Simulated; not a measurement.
System: TaTi.

```yaml
crystal:
  lattice:
    - [3.30569, 0.00000, 0.00000]
    - [0.00000, 3.30569, 0.00000]
    - [0.00000, 0.00000, 6.51940]
  atoms:
    - { symbol: Ti, position: [0.50000, 0.00000, 0.36869] }
    - { symbol: Ti, position: [0.00000, 0.50000, 0.63131] }
    - { symbol: Ta, position: [0.50000, 0.00000, 0.87778] }
    - { symbol: Ta, position: [0.00000, 0.50000, 0.12222] }
```

Space group P4/nmm; a generated structure, not necessarily the stable one; computed without spin polarisation.

Computed with DFT PBE, scalar-relativistic, plane waves, PAW.

Q: What will maps of the valence pseudo-density and electron localisation function show?

A: Ta–Ta (2.83 Å): the density is about 0.32 e/Å³ at the midpoint; the ELF is about 0.30 at the midpoint.
Ta–Ti (2.84 Å): ρ at the midpoint is about 0.25 e/Å³; the ELF is about 0.25 at the midpoint: no localised pair shows between them.
Ti–Ti (2.90 Å): ρ at the midpoint is about 0.17 e/Å³; the ELF is about 0.20 at the midpoint (no localised pair shows between them).

Q: Metal or insulator at this level of theory?

A: It has no gap at the Fermi level at this level of theory.

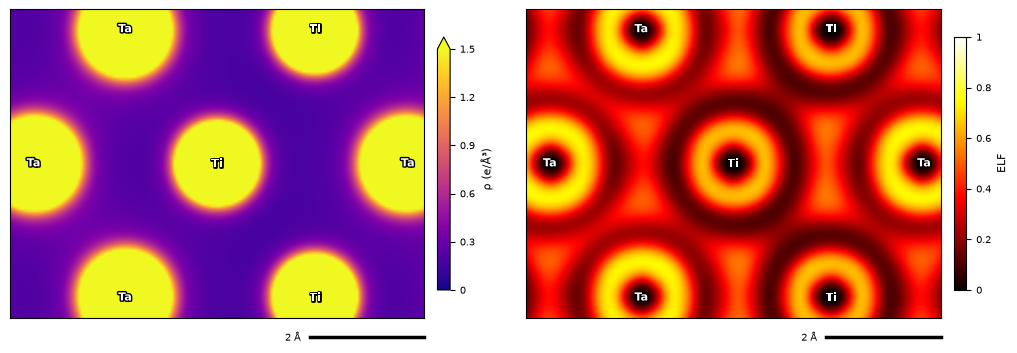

Computed valence pseudo-density and electron localisation function on the (11̄0) plane of the conventional cell, in this order. 

The density is the valence pseudo-density of a PAW calculation; it isn't the true density close to the nuclei.

Timing: the PBE cell relaxation behind this (4 atoms in its input) took 31 s of wall time on one thread of Intel Xeon 6975P-C (Granite Rapids), with a peak memory of 0.51 GiB. The command was `dft run input.yaml --threads 1 --pin off --max-ram 2560MiB --backend cpu --events-out ev --progress --plain --runs-dir out`. The host was shared, so the time is rough. The program was a development build.
